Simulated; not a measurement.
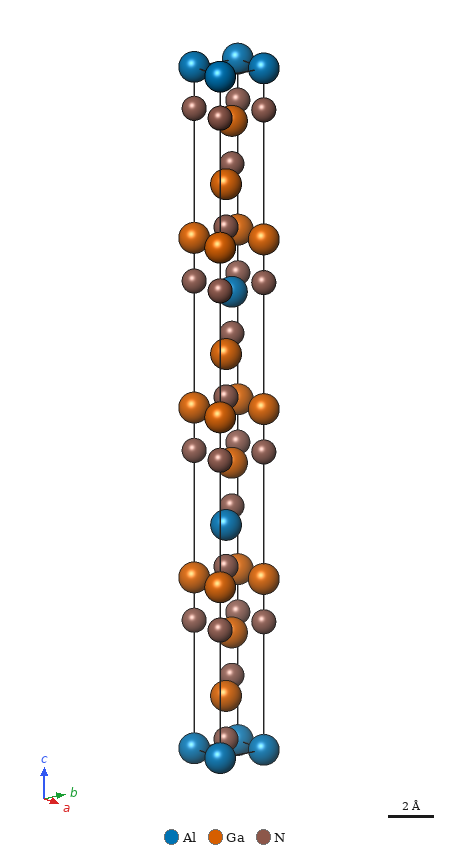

Crystal structure, spheres-only style, seen slightly off an axis. The frame is the conventional unit cell; atoms at its boundary are shown with their periodic copies.

AlGa₃N₄, space group R3m (No. 160), a = 3.158 Å, b = 3.158 Å, c = 30.948 Å, α = 90.00°, β = 90.00°, γ = 120.00°. The model was built from a structure type filled with these elements by a generator (whether the compound takes this form wasn't checked). Earlier steps of the study may have refined or changed the cell and positions. It went into a calculation with the program.

This one geometry was computed with an electronic-structure code (DFT, plane waves, PAW) at five levels of theory: PBE, HSE06, PBE with spin-orbit coupling, r2SCAN and PBE0. It was relaxed beforehand with r2SCAN.

Which level gives the highest pressure at this volume, and what does that say about its equilibrium volume?

Answer. Highest: PBE (5.8 GPa) and PBE with spin-orbit coupling (5.8 GPa), which points to the largest equilibrium volume. Lowest, with the smallest volume: HSE06 (-0.2 GPa), r2SCAN (0.0 GPa) and PBE0 (-0.3 GPa). Levels within 0.5 GPa of each other can't be told apart.

How does the band gap change with the level of theory?

Answer. PBE with spin-orbit coupling: a gap of 2.16 eV, direct; PBE: a gap of 2.17 eV, direct; r2SCAN: a gap of 2.62 eV, direct; HSE06: a gap of 3.44 eV, direct; PBE0: a gap of 4.13 eV, direct.

Collect the results in a table.

Answer.
| level | cutoff (eV) | k-mesh of the run's cell | gap (eV) | pressure (GPa) |
| --- | --- | --- | --- | --- |
| PBE | 420 | 10×10×10 | 2.17 | 5.8 |
| HSE06 | 420 | 6×6×6 | 3.44 | -0.2 |
| PBE with spin-orbit coupling | 420 | 10×10×10 | 2.16 | 5.8 |
| r2SCAN | 500 | 10×10×10 | 2.62 | 0.0 |
| PBE0 | 420 | 6×6×6 | 4.13 | -0.3 |

Gaps are taken on the k-mesh or band path of each run.

Cost: 5 timed runs behind this (inputs of 8 atoms) took 18 s to 2.9 min of wall time each (median 1.9 min), on 2 threads of AMD EPYC 7R13 (Zen 3), plus one NVIDIA H100 GPU for 3 of the runs. Among them: PBE band structure, 18 s on 2 threads; r2SCAN single point, 28 s on 2 threads; PBE0 single point, 2.1 min on one NVIDIA H100 GPU, with 2 threads; HSE06 single point, 2.9 min on one NVIDIA H100 GPU, with 2 threads. Each time covers all that its run computed. The hosts were shared, so the times are rough. The program was a development build.
